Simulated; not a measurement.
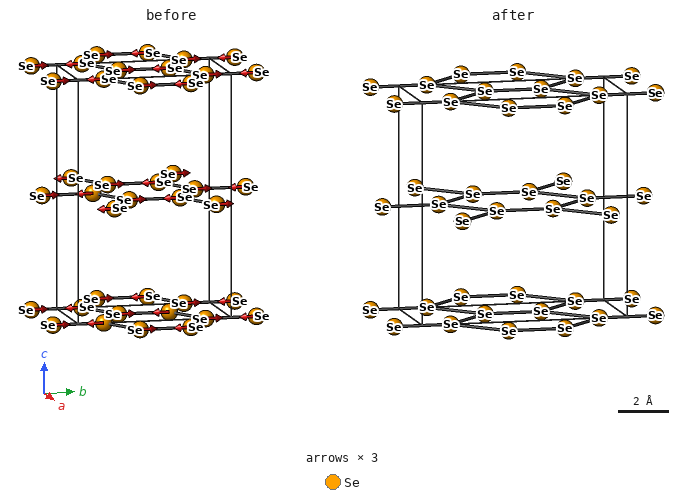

The structure of a crystal of Se (built on the C_69 type) (coarse preliminary run) before (left) and after (right) a relaxation, at one scale. The red arrows give the displacements (the part carried along by the change of the cell is left out), 3 times their true length.

A ball-and-stick model of the conventional cell (4 times the calculation's cell), seen slightly off an axis. Lengths and directions refer to the drawn axes.

Case: C type (Fmmm, No. 69).

All numbers below come from an electronic-structure code, DFT PBE, scalar-relativistic, plane waves, PAW.

The input:
```yaml
crystal:
  lattice:
    - [0.0, 3.1490875667, 4.956814844]
    - [1.8180909882, 0.0, 4.956814844]
    - [1.8180909882, 3.1490875667, 0.0]
  atoms:
    - { symbol: Se, position: [0.16667, 0.83333, 0.16667] }
    - { symbol: Se, position: [0.83333, 0.16667, 0.83333] }
basis:
  ecutwfc: 420
kpoints:
  mp_grid: { grid: [6, 6, 6] }
hamiltonian:
  xc: pbe
scf:
  occupations: { method: gaussian, width: 0.1 }
  lower_state_search: "off"
output:
  forces: true
  stress: true
  eigenvalues: true
relax:
  adjacent_minimum: "off"
  f_tol: 0.04
  max_steps: 70
  cell: { stress_tol: 0.4 }
```

> What changed between the two?

After 15 accepted moves (17 points after the start) the energy has fallen by 4.518 eV per cell of the calculation. The largest force component goes from 0.004 to 0.006 eV/Å. The pressure goes from 49.14 to −0.04 GPa. The SCF was repeated twice at an unchanged geometry on a basis and grid sized afresh for the cell, which shifted the energy by 57.4 meV per cell of the calculation at most. The largest moves relative to the cell, 0.25 Å, are those of Se1 and Se2. Se2 goes along +b. The volume changes by +34.4 %, with a 3.636 → 3.988 Å (+9.7 %), b 6.298 → 8.450 Å (+34.2 %), c 9.914 → 9.055 Å (−8.7 %). Among the contacts that change: Se1–Se2 2.099 → 2.757 Å, Se1–Se2 (another image) 2.099 → 2.321 Å. Among the angles between lasting bonds that change: Se2–Se1–Se2 120.0° → 92.7°, Se2–Se1–Se2 120.0° → 133.7°. The space group stays Fmmm (No. 69). The run took of the order of 2 core-minutes on a shared host.
